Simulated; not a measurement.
**Run report: KB₉N₉, nudged elastic band (part 1 of 2)**

The run: nudged elastic band of KB₉N₉ (slab, 19 atoms in the cell). Method and program: DFT PBE, scalar-relativistic, plane waves, PAW, spin-polarised.

One setting was made poor on purpose. It belongs to a series of runs on one base structure; here: band between the two ends.

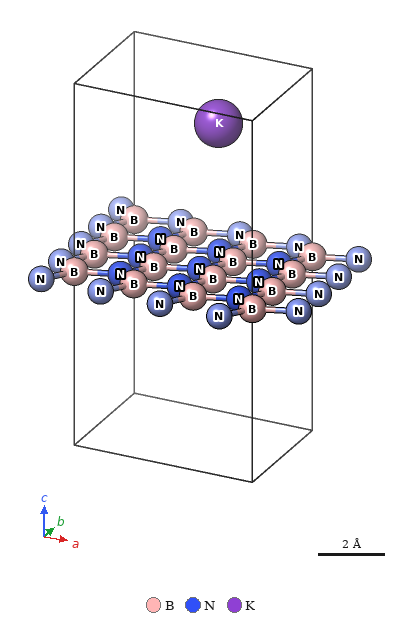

The structure as given in the input (ball-and-stick view of the cell of the calculation, with the vacuum cut short, seen slightly off an axis; neighbours outside the cell are drawn fainter). An atom can appear more than once, as a periodic image.

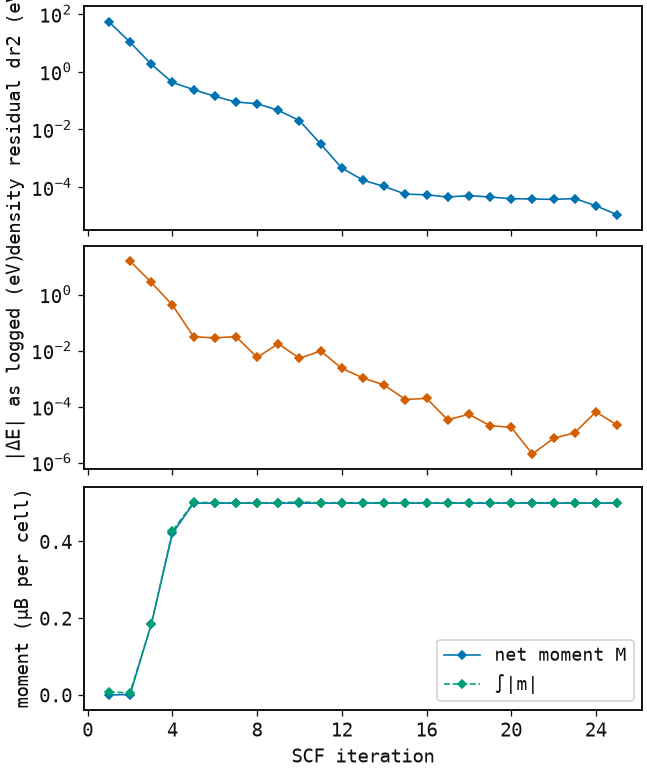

Convergence of the self-consistent field: density residual dr2, size of the energy change and magnetic moment against the SCF iteration. The residual falls almost steadily, with no more than small rises. The net moment goes from 0.0 to 0.5 μB per cell.

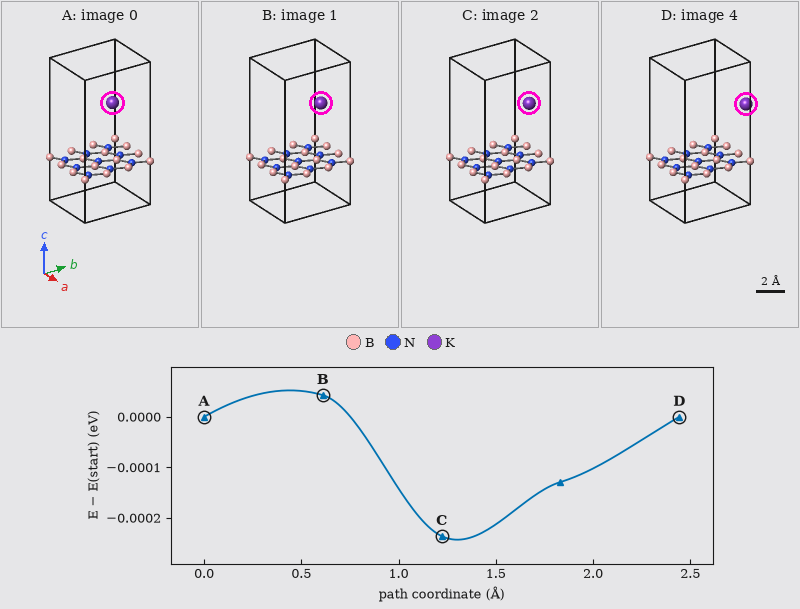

Images of the last band (counted from 0; ball-and-stick, simulation cell, with the vacuum cut short, seen slightly off an axis), with the moving atom and its periodic copies ringed, above the energy along the path; the line is a cubic interpolation that uses the forces. The highest image is number 1, 0.000 eV above the start and 0.000 eV above the end (the climbing image); start and end have the same energy. The path is 2.44 Å long, and K19 moves most (2.51 Å). The band converged in 1 iterations.

The input and output of the run follow.

The input:
```yaml
crystal:
  lattice:
    - [7.53, 0.0, 0.0]
    - [-3.765, 6.521171, 0.0]
    - [0.0, 0.0, 13.0]
  atoms:
    - { symbol: B, position: [0.00046342, 0.00013907, 0.07138474] }
    - { symbol: "N", position: [0.22263184, 0.11116212, 0.07130375] }
    - { symbol: B, position: [0.00036635, 0.33336949, 0.07151276] }
    - { symbol: "N", position: [0.22263405, 0.44449884, 0.07150516] }
    - { symbol: B, position: [0.00045572, 0.66667915, 0.07139065] }
    - { symbol: "N", position: [0.22263113, 0.77783246, 0.07131371] }
    - { symbol: B, position: [0.33375562, 6.24e-05, 0.07137811] }
    - { symbol: "N", position: [0.55597076, 0.11116735, 0.07129985] }
    - { symbol: B, position: [0.33363638, 0.33328793, 0.07138978] }
    - { symbol: "N", position: [0.55596638, 0.44449896, 0.07153354] }
    - { symbol: B, position: [0.33362165, 0.66670151, 0.07139527] }
    - { symbol: "N", position: [0.55596682, 0.77782947, 0.07158537] }
    - { symbol: B, position: [0.66713639, 0.00020031, 0.07141711] }
    - { symbol: "N", position: [0.88929967, 0.11116684, 0.0714163] }
    - { symbol: B, position: [0.66713477, 0.33331133, 0.07141259] }
    - { symbol: "N", position: [0.88929997, 0.44449616, 0.07140737] }
    - { symbol: B, position: [0.66713937, 0.66673754, 0.07127537] }
    - { symbol: "N", position: [0.88930747, 0.77783524, 0.07142165] }
    - { symbol: K, position: [0.59352821, 0.64224844, 0.39927271], spin: 0.14 }
magnetization:
  spin_polarized: true
basis:
  ecutwfc: 420.0
kpoints:
  mp_grid: { grid: [2, 2, 1] }
hamiltonian:
  xc: pbe
scf:
  occupations: { method: gaussian, width: 0.02 }
  lower_state_search: "off"
  max_iter: 68
neb:
  images: 3
  f_tol: 0.4
  max_iterations: 50
  order_check: false
  final_atoms:
    - { symbol: B, position: [0.00047271, 7.089e-05, 0.07127537] }
    - { symbol: "N", position: [0.22264081, 0.11116859, 0.07142165] }
    - { symbol: B, position: [0.00046973, 0.33353366, 0.07141711] }
    - { symbol: "N", position: [0.22263301, 0.44450019, 0.0714163] }
    - { symbol: B, position: [0.00046811, 0.66664468, 0.07141259] }
    - { symbol: "N", position: [0.22263331, 0.77782951, 0.07140737] }
    - { symbol: B, position: [0.33378906, 1.25e-05, 0.07139065] }
    - { symbol: "N", position: [0.55596447, 0.11116581, 0.07131371] }
    - { symbol: B, position: [0.33379676, 0.33347242, 0.07138474] }
    - { symbol: "N", position: [0.55596518, 0.44449547, 0.07130375] }
    - { symbol: B, position: [0.33369969, 0.66670284, 0.07151276] }
    - { symbol: "N", position: [0.55596739, 0.77783219, 0.07150516] }
    - { symbol: B, position: [0.66695499, 3.486e-05, 0.07139527] }
    - { symbol: "N", position: [0.88930016, 0.11116282, 0.07158537] }
    - { symbol: B, position: [0.66708896, 0.33339575, 0.07137811] }
    - { symbol: "N", position: [0.8893041, 0.4445007, 0.07129985] }
    - { symbol: B, position: [0.66696972, 0.66662128, 0.07138978] }
    - { symbol: "N", position: [0.88929972, 0.77783231, 0.07153354] }
    - { symbol: K, position: [0.92686155, 0.97558179, 0.39927271] }
```

Run as:
```bash
dft run input.yaml --threads 2 --pin off --max-ram 5120MiB --backend cpu --events-out ev --progress --plain --runs-dir out
```

What the program printed:
```
Warning: neb: disabling space-group detection — the band's intermediate images generally break the endpoint symmetry, so no spatial operation reduces the k-mesh or symmetrises the density, except that a semilocal band can use its path's symmetry ahead of convergence; time reversal is kept, so that k and −k are solved as one point where they differ and the mesh holds both, and exact exchange and, on two spinor components, a DFT+U term hold to it where the run has them: on two components no moment then forms, and a state that bears one, which a typed moment (crystal.atoms[].spin; refused beside efield: under a hybrid functional) reaches, can lie lower, under hf by electronvolts; crystal.symmetry.detect: false (a key that needs symmetry detection or time reversal refuses this as the deck is read) with time_reversal: false beside it drops time reversal too
Engine: dft, x86_64-unknown-linux-gnu
Pseudopotentials: kind: paw
Pseudopotential: B, paw, valence charge 3, recommended cutoff 420 eV (normal), B.paw
Pseudopotential: N, paw, valence charge 5, recommended cutoff 420 eV (normal), N.paw
Pseudopotential: K, paw, valence charge 9, recommended cutoff 420 eV (normal), K.paw
Functional definition: PBE
  parameter kappa = 0.804
  parameter beta = 0.06672455060314922
  exchange = pbe_x(kappa = kappa, mu = beta*pi^2/3)
  correlation = pbe_c(beta = beta)
parallel-image band execution: 2 concurrent image workers
NEB image 0
Crystal: 19 atoms, lattice volume = 638.357 Å³
Basis set: ecut = 420 eV, 12523 PW (Γ), exchange–correlation on 108×108×180 points (8 copies of the dense FFT grid, shifted against one another)
Bands: 60, of which v1, the nominal top of the filled ones, is band 41 counted from 1 (40 counted from 0)
Symmetry: 1 space group operations
k-points: 4
Non-local potential: B, projectors of the file, l = 0: 2, l = 1: 2, l = 2: 1
Non-local potential: N, projectors of the file, l = 0: 2, l = 1: 2, l = 2: 1
Non-local potential: K, projectors of the file, l = 0: 3, l = 1: 2, l = 2: 2
PAW form: soft (Blöchl's): semilocal exchange-correlation on the pseudo side does not see the compensation charge
PAW one-centre angular grid: B, 110 points (default); XC on 64 Gauss nodes
PAW one-centre angular grid: N, 110 points (default); XC on 64 Gauss nodes
PAW one-centre angular grid: K, 110 points (default); XC on 64 Gauss nodes
Starting moments: Σ|m| = 0.14 μB on 1 of 19 sites
Initial wavefunctions: pseudopotential atomic-orbital guess
Functional: x = pbe(κ = 0.804, μ = 0.2195149727645171), c = pbe(β = 0.06672455060314922)
SCF iter   1: F=—  HF=-6437.701774 eV  |F-HF|=—  |Δ(HF+E_count)|=         —  Δρ=4.15e-2 (↑4.15e-2 ↓4.15e-2)  dr2=5.38e1  dr2_m=8.14e-3  M=0.000 μB ∫|m|=0.007 μB  β_m=0.30  ethr=3.10e-3  ⟨swp⟩=10.5  Hψ=2844  notcnv=0  defer=44
preconditioner: auto → Resta (q_TF=auto, 1.934 Å⁻¹)  ε∞=1.7  [insulator: Δε(μ)=0.080 eV  Ē_g=14.105 eV  σ=0.020 eV  W_gap=0.99  n_scr=86 (ndim 8)  ℏωp=11.5 eV  f_vac=0.567  D(μ)=1.00/eV (n_scr^D=2)  ε∞_Penn≈1.7  vacuum switching on, ρ_ref=1.4e-2 e/Å³]
spin=Collinear: Resta preconditioning applied to the charge; magnetization (m = ρ↑ − ρ↓) channel mixes plain (no charge-response kernel on spin).
SCF iter   2: F=—  HF=-6422.011975 eV  |F-HF|=—  |Δ(HF+E_count)|=    1.57e1  Δρ=1.95e-2 (↑1.95e-2 ↓1.94e-2)  dr2=1.05e1  dr2_m=4.11e-3  M=0.001 μB ∫|m|=0.006 μB  β_m=0.30  ethr=3.10e-3  ⟨swp⟩=4.8  Hψ=1170  notcnv=0  defer=96
preconditioner: auto → LDOS  [metal: Δε(μ)=0.007 eV  Ē_g=12.831 eV  σ=0.020 eV  W_gap=0.20  n_scr=86 (ndim 8)  ℏωp=11.5 eV  f_vac=0.600  D(μ)=27.27/eV (n_scr^D=244)]
spin=Collinear: LDOS preconditioning applied to the charge; magnetization (m = ρ↑ − ρ↓) channel mixes plain (no charge-response kernel on spin).
SCF iter   3: F=—  HF=-6419.319107 eV  |F-HF|=—  |Δ(HF+E_count)|=    2.69e0  Δρ=1.01e-2 (↑1.01e-2 ↓1.01e-2)  dr2=1.81e0  dr2_m=1.91e-3  M=0.184 μB ∫|m|=0.184 μB  β_m=0.30  ethr=3.10e-3  ⟨swp⟩=9.5  Hψ=1823  notcnv=0  defer=107
SCF iter   4: F=—  HF=-6418.897210 eV  |F-HF|=—  |Δ(HF+E_count)|=   4.22e-1  Δρ=2.80e-3 (↑2.80e-3 ↓2.62e-3)  dr2=4.22e-1  dr2_m=2.26e-3  M=0.421 μB ∫|m|=0.427 μB  β_m=1.00  ethr=2.23e-3  ⟨swp⟩=10.8  Hψ=1587  notcnv=0  defer=86
SCF iter   5: F=—  HF=-6418.866090 eV  |F-HF|=—  |Δ(HF+E_count)|=   3.11e-2  Δρ=1.39e-3 (↑1.39e-3 ↓1.14e-3)  dr2=2.39e-1  dr2_m=5.93e-4  M=0.500 μB ∫|m|=0.502 μB  β_m=1.00  ethr=5.21e-4  ⟨swp⟩=7.4  Hψ=842  notcnv=0  defer=90
SCF iter   6: F=—  HF=-6418.837863 eV  |F-HF|=—  |Δ(HF+E_count)|=   2.82e-2  Δρ=9.05e-4 (↑9.05e-4 ↓7.36e-4)  dr2=1.40e-1  dr2_m=2.12e-4  M=0.500 μB ∫|m|=0.501 μB  β_m=1.00  ethr=2.95e-4  ⟨swp⟩=5.8  Hψ=646  notcnv=0  defer=96
SCF iter   7: F=—  HF=-6418.806188 eV  |F-HF|=—  |Δ(HF+E_count)|=   3.17e-2  Δρ=8.65e-4 (↑8.65e-4 ↓7.62e-4)  dr2=8.86e-2  dr2_m=1.28e-4  M=0.500 μB ∫|m|=0.501 μB  β_m=0.30  ethr=1.72e-4  ⟨swp⟩=4.9  Hψ=604  notcnv=0  defer=115
Mixer restart at iter 7: flushing history
spin-set hold released at iteration 7 (site moments contracting): the magnetisation degrees of freedom join the quasi-Newton model from the next iteration; the mixer history was flushed
SCF iter   8: F=—  HF=-6418.811880 eV  |F-HF|=—  |Δ(HF+E_count)|=   5.69e-3  Δρ=7.18e-4 (↑7.18e-4 ↓6.26e-4)  dr2=7.73e-2  dr2_m=6.95e-5  M=0.500 μB ∫|m|=0.501 μB  β_m=0.65  ethr=1.09e-4  ⟨swp⟩=3.4  Hψ=535  notcnv=0  defer=113
SCF iter   9: F=—  HF=-6418.829451 eV  |F-HF|=—  |Δ(HF+E_count)|=   1.76e-2  Δρ=6.67e-4 (↑6.44e-4 ↓6.67e-4)  dr2=4.57e-2  dr2_m=2.71e-6  M=0.500 μB ∫|m|=0.501 μB  β_m=0.63  ethr=9.54e-5  ⟨swp⟩=7.8  Hψ=619  notcnv=0  defer=117
SCF iter  10: F=—  HF=-6418.834728 eV  |F-HF|=—  |Δ(HF+E_count)|=   5.28e-3  Δρ=4.56e-4 (↑4.25e-4 ↓4.56e-4)  dr2=2.00e-2  dr2_m=3.39e-5  M=0.500 μB ∫|m|=0.503 μB  β_m=0.67  ethr=5.64e-5  ⟨swp⟩=7.0  Hψ=939  notcnv=0  defer=123
SCF iter  11: F=—  HF=-6418.844391 eV  |F-HF|=—  |Δ(HF+E_count)|=   9.66e-3  Δρ=2.55e-4 (↑2.41e-4 ↓2.55e-4)  dr2=3.12e-3  dr2_m=3.17e-5  M=0.500 μB ∫|m|=0.501 μB  β_m=0.63  ethr=2.47e-5  ⟨swp⟩=7.2  Hψ=1086  notcnv=0  defer=113
SCF iter  12: F=—  HF=-6418.846706 eV  |F-HF|=—  |Δ(HF+E_count)|=   2.32e-3  Δρ=1.16e-4 (↑1.10e-4 ↓1.16e-4)  dr2=4.50e-4  dr2_m=1.25e-5  M=0.500 μB ∫|m|=0.501 μB  β_m=0.64  ethr=3.85e-6  ⟨swp⟩=5.4  Hψ=798  notcnv=0  defer=110
SCF iter  13: F=—  HF=-6418.847760 eV  |F-HF|=—  |Δ(HF+E_count)|=   1.05e-3  Δρ=5.73e-5 (↑5.73e-5 ↓4.79e-5)  dr2=1.73e-4  dr2_m=2.85e-6  M=0.500 μB ∫|m|=0.501 μB  β_m=0.69  ethr=5.56e-7  ⟨swp⟩=3.9  Hψ=766  notcnv=0  defer=105
SCF iter  14: F=—  HF=-6418.848350 eV  |F-HF|=—  |Δ(HF+E_count)|=   5.91e-4  Δρ=3.58e-5 (↑3.58e-5 ↓2.81e-5)  dr2=1.04e-4  dr2_m=6.61e-7  M=0.500 μB ∫|m|=0.501 μB  β_m=0.80  ethr=2.14e-7  ⟨swp⟩=3.2  Hψ=685  notcnv=0  defer=104
SCF iter  15: F=—  HF=-6418.848528 eV  |F-HF|=—  |Δ(HF+E_count)|=   1.78e-4  Δρ=2.67e-5 (↑2.67e-5 ↓2.15e-5)  dr2=5.65e-5  dr2_m=2.26e-7  M=0.500 μB ∫|m|=0.501 μB  β_m=0.90  ethr=1.28e-7  ⟨swp⟩=3.0  Hψ=685  notcnv=0  defer=104
SCF iter  16: F=—  HF=-6418.848332 eV  |F-HF|=—  |Δ(HF+E_count)|=   1.97e-4  Δρ=3.47e-5 (↑3.47e-5 ↓2.93e-5)  dr2=5.35e-5  dr2_m=4.09e-7  M=0.500 μB ∫|m|=0.501 μB  β_m=0.87  ethr=6.97e-8  ⟨swp⟩=3.5  Hψ=790  notcnv=0  defer=106
SCF iter  17: F=—  HF=-6418.848366 eV  |F-HF|=—  |Δ(HF+E_count)|=   3.38e-5  Δρ=2.69e-5 (↑2.69e-5 ↓1.52e-5)  dr2=4.50e-5  dr2_m=5.39e-7  M=0.500 μB ∫|m|=0.501 μB  β_m=0.93  ethr=6.61e-8  ⟨swp⟩=2.8  Hψ=704  notcnv=0  defer=105
SCF iter  18: F=—  HF=-6418.848419 eV  |F-HF|=—  |Δ(HF+E_count)|=   5.31e-5  Δρ=2.63e-5 (↑2.63e-5 ↓9.66e-6)  dr2=5.03e-5  dr2_m=5.73e-7  M=0.500 μB ∫|m|=0.501 μB  β_m=0.97  ethr=5.56e-8  ⟨swp⟩=2.9  Hψ=550  notcnv=0  defer=105
SCF iter  19: F=—  HF=-6418.848398 eV  |F-HF|=—  |Δ(HF+E_count)|=   2.08e-5  Δρ=2.49e-5 (↑2.49e-5 ↓9.88e-6)  dr2=4.49e-5  dr2_m=5.06e-7  M=0.500 μB ∫|m|=0.501 μB  β_m=0.98  ethr=5.56e-8  ⟨swp⟩=1.8  Hψ=385  notcnv=0  defer=105
SCF iter  20: F=—  HF=-6418.848380 eV  |F-HF|=—  |Δ(HF+E_count)|=   1.81e-5  Δρ=2.30e-5 (↑2.30e-5 ↓8.06e-6)  dr2=3.92e-5  dr2_m=4.45e-7  M=0.500 μB ∫|m|=0.501 μB  β_m=0.99  ethr=5.54e-8  ⟨swp⟩=1.6  Hψ=384  notcnv=0  defer=105
SCF iter  21: F=—  HF=-6418.848378 eV  |F-HF|=—  |Δ(HF+E_count)|=   2.03e-6  Δρ=2.25e-5 (↑2.25e-5 ↓7.23e-6)  dr2=3.85e-5  dr2_m=4.36e-7  M=0.500 μB ∫|m|=0.501 μB  β_m=1.00  ethr=4.84e-8  ⟨swp⟩=1.4  Hψ=382  notcnv=0  defer=105
SCF iter  22: F=—  HF=-6418.848370 eV  |F-HF|=—  |Δ(HF+E_count)|=   7.29e-6  Δρ=2.20e-5 (↑2.20e-5 ↓7.48e-6)  dr2=3.70e-5  dr2_m=4.12e-7  M=0.500 μB ∫|m|=0.501 μB  β_m=1.00  ethr=4.75e-8  ⟨swp⟩=1.6  Hψ=384  notcnv=0  defer=105
SCF iter  23: F=—  HF=-6418.848382 eV  |F-HF|=—  |Δ(HF+E_count)|=   1.16e-5  Δρ=2.28e-5 (↑2.28e-5 ↓6.96e-6)  dr2=3.98e-5  dr2_m=4.51e-7  M=0.500 μB ∫|m|=0.501 μB  β_m=1.00  ethr=4.57e-8  ⟨swp⟩=1.6  Hψ=392  notcnv=0  defer=105
SCF iter  24: F=—  HF=-6418.848317 eV  |F-HF|=—  |Δ(HF+E_count)|=   6.48e-5  Δρ=1.75e-5 (↑1.75e-5 ↓8.88e-6)  dr2=2.23e-5  dr2_m=2.25e-7  M=0.500 μB ∫|m|=0.501 μB  β_m=0.36  ethr=4.57e-8  ⟨swp⟩=3.0  Hψ=557  notcnv=0  defer=105
SCF iter  25: F=—  HF=-6418.848295 eV  |F-HF|=—  |Δ(HF+E_count)|=   2.18e-5  Δρ=1.19e-5 (↑1.19e-5 ↓4.73e-6)  dr2=1.09e-5  dr2_m=1.12e-7  M=0.500 μB ∫|m|=0.501 μB  β_m=0.76  ethr=2.75e-8  ⟨swp⟩=2.8  Hψ=500  notcnv=0  defer=105
[...]
The SCF converged. Along the directions that its mixing steps explored, a Ritz value of the dielectric operator 1 − χ₀K read negative at each of the last 4 readings (its real part and the size of its imaginary part sum to between -0.44 and -0.41).
  greatest PAW one-centre occupation: 0.989 electrons in one spin orbital (limit 2), on the K atom at site 18 (counted from 0), in its partial waves of l = 0
NSCF: frozen V_eff on 4 k-points
NEB image 4
spin=Collinear: Resta preconditioning applied to the charge; magnetization (m = ρ↑ − ρ↓) channel mixes plain (no charge-response kernel on spin).
preconditioner: auto → LDOS  [metal: Δε(μ)=0.007 eV  Ē_g=12.821 eV  σ=0.020 eV  W_gap=0.20  n_scr=86 (ndim 8)  ℏωp=11.5 eV  f_vac=0.600  D(μ)=27.27/eV (n_scr^D=244)]
spin=Collinear: LDOS preconditioning applied to the charge; magnetization (m = ρ↑ − ρ↓) channel mixes plain (no charge-response kernel on spin).
Mixer restart at iter 7: flushing history
spin-set hold released at iteration 7 (site moments contracting): the magnetisation degrees of freedom join the quasi-Newton model from the next iteration; the mixer history was flushed
The SCF converged. Along the directions that its mixing steps explored, a Ritz value of the dielectric operator 1 − χ₀K read negative at each of the last 4 readings (its real part and the size of its imaginary part sum to between -0.38 and -0.36).
NSCF: frozen V_eff on 4 k-points
NEB end point (image 0): max|allowed force component| = 5.712e-3 eV/Å (the criterion of neb.relax_end_points is 8.000e-2)
NEB end point (image 4): max|allowed force component| = 5.731e-3 eV/Å (the criterion of neb.relax_end_points is 8.000e-2)
NEB image 1
preconditioner: auto → Resta (q_TF=auto, 1.934 Å⁻¹)  ε∞=1.7  [insulator: Δε(μ)=0.080 eV  Ē_g=14.105 eV  σ=0.020 eV  W_gap=0.99  n_scr=86 (ndim 8)  ℏωp=11.5 eV  f_vac=0.567  D(μ)=1.01/eV (n_scr^D=2)  ε∞_Penn≈1.7  vacuum switching on, ρ_ref=1.4e-2 e/Å³]
spin=Collinear: Resta preconditioning applied to the charge; magnetization (m = ρ↑ − ρ↓) channel mixes plain (no charge-response kernel on spin).
preconditioner: auto → LDOS  [metal: Δε(μ)=0.008 eV  Ē_g=12.840 eV  σ=0.020 eV  W_gap=0.22  n_scr=86 (ndim 8)  ℏωp=11.5 eV  f_vac=0.600  D(μ)=27.14/eV (n_scr^D=244)]
spin=Collinear: LDOS preconditioning applied to the charge; magnetization (m = ρ↑ − ρ↓) channel mixes plain (no charge-response kernel on spin).
Mixer restart at iter 7: flushing history
spin-set hold released at iteration 7 (site moments contracting): the magnetisation degrees of freedom join the quasi-Newton model from the next iteration; the mixer history was flushed
The SCF converged. Along the directions that its mixing steps explored, a Ritz value of the dielectric operator 1 − χ₀K read negative at each of the last 4 readings (its real part and the size of its imaginary part sum to between -0.40 and -0.36).
```

Time and hardware: the PBE path search behind this (19 atoms in its input) took 2.9 min on 2 threads of Intel Xeon Platinum 8488C (Sapphire Rapids), with a peak memory of 1.9 GiB. The host was shared, and the program was a development build.
